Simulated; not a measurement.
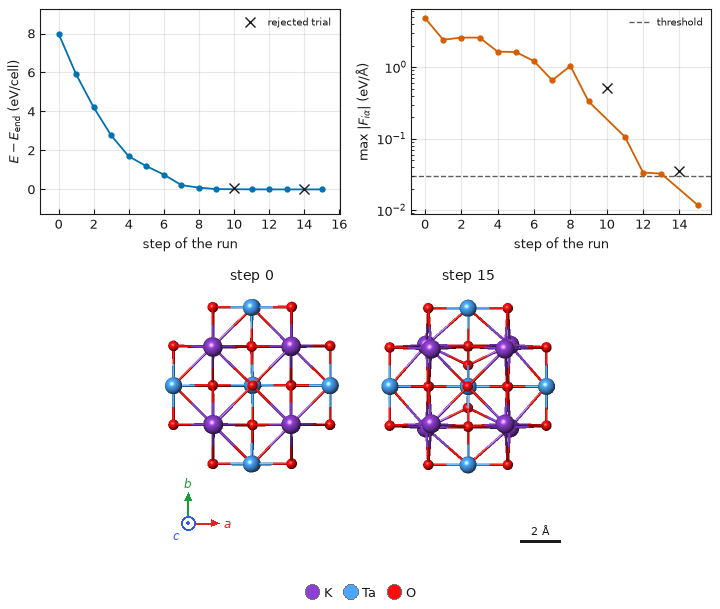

First and last geometry of a relaxation of a defect cell of composition K$_{8}$Ta$_{8}$O$_{25}$ (cell charge −2), with the history of the run. Style: ball-and-stick. Shown: the atoms within 5.0 Å of the atom that moves most (axes of the cell of the calculation (origin shifted)), along the c axis.

Computed with DFT, PBEsol, PAW, plane waves. Settings: plane-wave cutoff 420 eV; k-point mesh 1 × 1 × 1; mesh shifted by (0.25, 0.25, 0.25); no spin polarisation; atoms relaxed in a fixed cell; force threshold 0.03 eV/Å; at most 80 steps.

Q: Did the run converge, and what did it change?

A: It converged. Over 13 accepted moves (15 points after the start) the energy falls by 7.992 eV per cell of the calculation. Largest force component: 4.8 eV/Å at the start, 0.012 eV/Å at the end. The line search rejected the trial steps at points 10, 14 of the run, counted from 0. An O atom moves most: 1.05 Å along +b. Largest moves by element: O 1.05 Å, Ta 0.37 Å, K 0.23 Å. The cell doesn't change. Near-neighbour distances that change, for instance: K–O 2.778 → 3.834 Å, K–O 2.819 → 3.838 Å, O–Ta 2.801 → 1.948 Å, O–Ta 2.849 → 2.102 Å. New near contacts form: O–Ta (2.80 → 1.95 Å), O–Ta (2.85 → 2.10 Å). Near contacts open: K–O (2.78 → 3.83 Å), K–O (2.82 → 3.84 Å). Bond angles that change, for instance: Ta–O–Ta 178.3° → 115.1°, K–O–K 179.6° → 128.4°, O–Ta–O 89.8° → 138.8°. Cost: 50 s on 8 threads of Intel(R) Xeon(R) Platinum 8259CL CPU @ 2.50GHz, peak memory 1 GiB.

Limits of the set-up: the periodic images lie only 8.0 Å apart, so the values are limited by the cell's size; the cell is charged, on a uniform background, and energies carry no finite-size correction.
